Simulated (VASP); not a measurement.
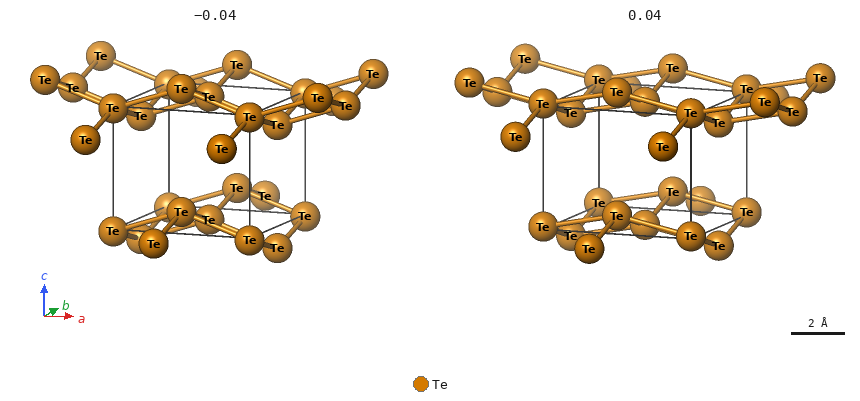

Solid Te (a generated structure, set up in Pmmn), held at several strains, with the atoms relaxed (per unit of the tabulated number the cell is strained by 1.0 along a). The picture shows the first and the last member. The picture is a ball-and-stick view of the cell of the calculation, seen slightly off an axis.

Computed with VASP 6.6.1: PBE, VASP PAW PBE potentials, recommended. Set-up: plane-wave cutoff 520 eV; k-point mesh 4 × 4 × 5; occupations fermi-dirac; smearing width 0.05 eV; no spin polarisation.

```tsv
strain	energy (meV/atom)
−0.04	17.75
−0.02	3.27
−0.01	?
0.0	0.00
0.01	1.87
0.02	5.79
0.04	18.68
```

### Estimate the missing row from the others, and compare with the calculation.

A parabola through three neighbouring rows (−0.02, 0.0, 0.01) gives, with Lagrange weights, (0.3333)(3.27) + (1.0000)(0.00) + (−0.3333)(1.87) = 0.47 meV/atom. The calculation gives 0.36 meV/atom. The estimate is 0.11 meV/atom too high. From the first member to the last: Te–Te 2.959 → 3.105 Å, Te–Te 3.023 → 3.040 Å.

The whole series:

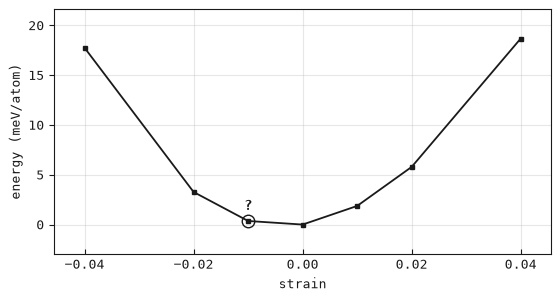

Timing: 7 timed runs behind this (PBE relaxation; inputs of 4 atoms) took 90 s to 4.3 min of wall time each (median 3.6 min), on one MPI rank of Intel Xeon 6975P-C (Granite Rapids). Launch command: `mpirun -np 1 vasp_std > vasp.out`. The hosts were shared, so the times are rough.
